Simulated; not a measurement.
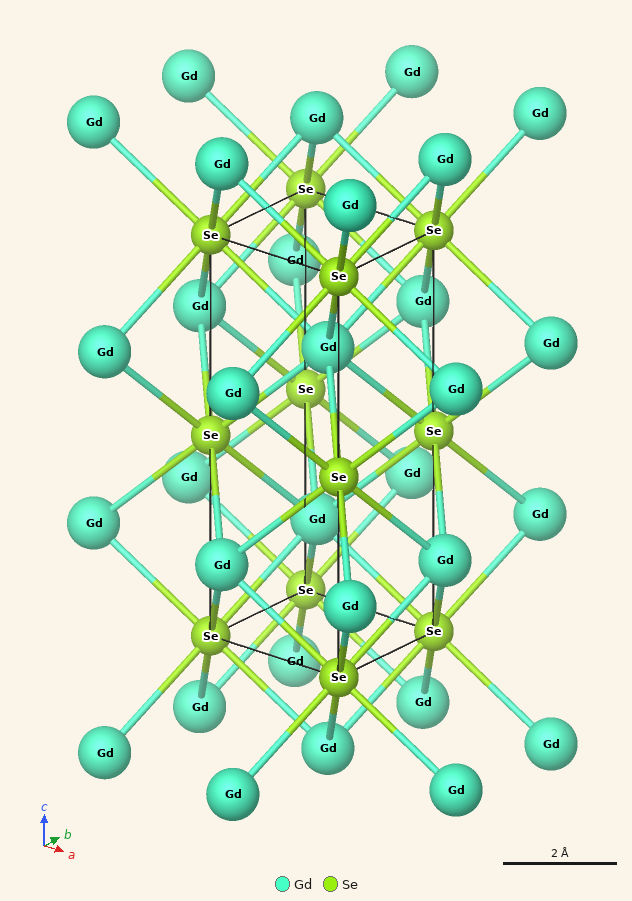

Ball-and-stick drawing of the structure, looking slightly off an axis. The lines enclose the conventional unit cell; boundary atoms appear with their images. Bonded atoms from the next cells complete the picture. Cell: a = 3.99 Å, b = 3.99 Å, c = 7.33 Å, α = 90.00°, β = 90.00°, γ = 120.00°.

Starting structure: a structure type filled with these elements by a generator (whether the compound takes this form wasn't checked). Earlier steps of the study, as a rule a relaxation of our own, may have changed the cell and positions, so they can lie some per cent off the listed ones. It went into a calculation with the program.

Describe the arrangement of the atoms.

Answer. The stoichiometry is GdSe. Space group: P6_3/mmc (No. 194). Lattice: primitive hexagonal. The prototype is anti-NiAs type. Cell content: 2 Gd, 2 Se, that is 2 formula units. Gd bonds to six Se in a trigonal prismatic arrangement at about 2.9 Å. Se is coordinated by six Gd in a distorted octahedral arrangement at about 2.9 Å. The bonds build a three-dimensional framework.

Results below were computed with DFT PBE+U, scalar-relativistic, plane waves, PAW; the settings were plane waves up to 420 eV, k-points about 0.23 Å⁻¹ apart, Gaussian smearing of 0.05 eV, U_eff = 6.00 eV on Gd f, collinear spins.

Which atoms carry magnetic moments in this run, and how do they order?

Answer. The state reached is antiferromagnetic. Sizes: Gd 7.2 μB; net moment 0.0 μB in the run's cell of 8 atoms.

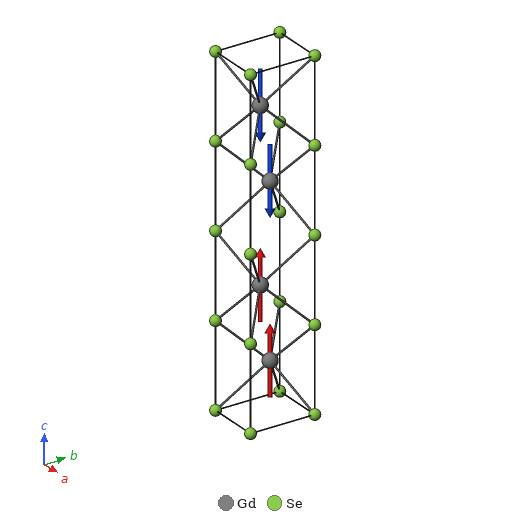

Site moments above 0.25 μB as arrows, small induced ones on non-metal atoms left out (red along the largest or up, blue against, purple across). The run's cell of 8 atoms is drawn, so axes and origin can differ from the first picture.

How large a gap does the method give, if there is one?

Answer. No gap: in this calculation bands cross the Fermi level.

Is the structure in equilibrium?

Answer. No. The largest force is 0.33 eV/Å, on Gd. The pressure is 0.0 GPa, close to zero.

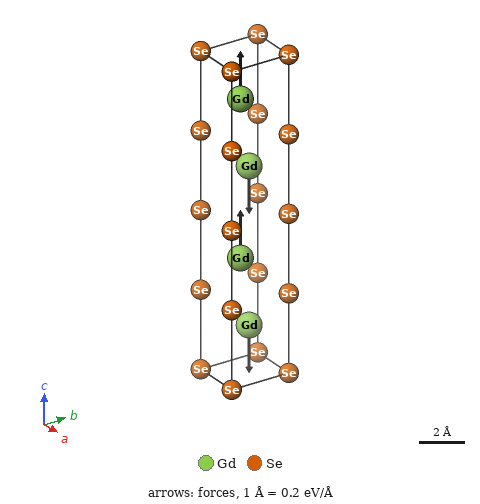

The forces as arrows. The run's cell of 8 atoms is drawn, so axes and origin can differ from the first picture.

Time and hardware: the PBE+U single point behind this (8 atoms in its input) took 38 s of wall time on 2 threads of Arm Neoverse V2, with a peak memory of 1.1 GiB. Command: `dft run input.yaml --threads 2 --pin off --max-ram 2662MiB --backend cpu --events-out ev --progress --plain --runs-dir out`. The host was shared with other jobs. The program was a development build.
